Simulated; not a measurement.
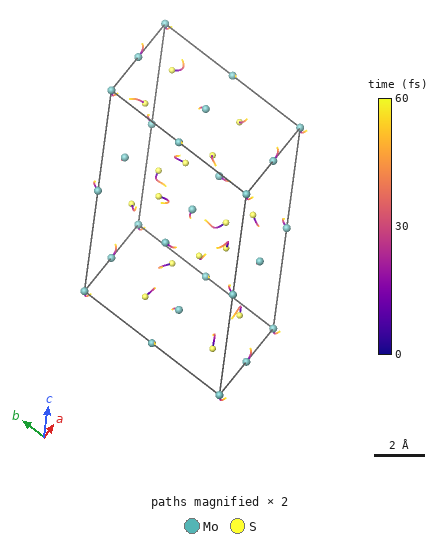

First-principles dynamics of a 24-atom cell of MoS$_{2}$ (built on the fluorite type), 60 fs long. Lines trace each atom's path, coloured by time; spheres stand at the starting positions. The excursions are magnified 2 times. Seen from a free direction in the reduced simulation cell.

Method: DFT, PBE, plane waves, PAW. Settings: plane-wave cutoff 420 eV; k-point mesh 2 × 2 × 2; Fermi-Dirac smearing 0.112 eV; Nosé-Hoover thermostat (NVT); set temperature 1300 K; time step 3 fs.

Q: Describe the motion.

A: In the second half of the run the atoms are, in the root-mean-square, this far from where they began (common drift taken out): S 0.27 Å, Mo 0.18 Å. The run lasts only 60 fs, too short to tell vibration from diffusion.

Limits of the set-up: the k-point mesh may be coarse for a cell with partly filled bands.

Time and hardware: the PBE dynamics run behind this (24 atoms in its input) took 3.4 min of wall time on 4 threads of Arm Neoverse N1, with a peak memory of 1.7 GiB. The host was shared, and the program was a development build.
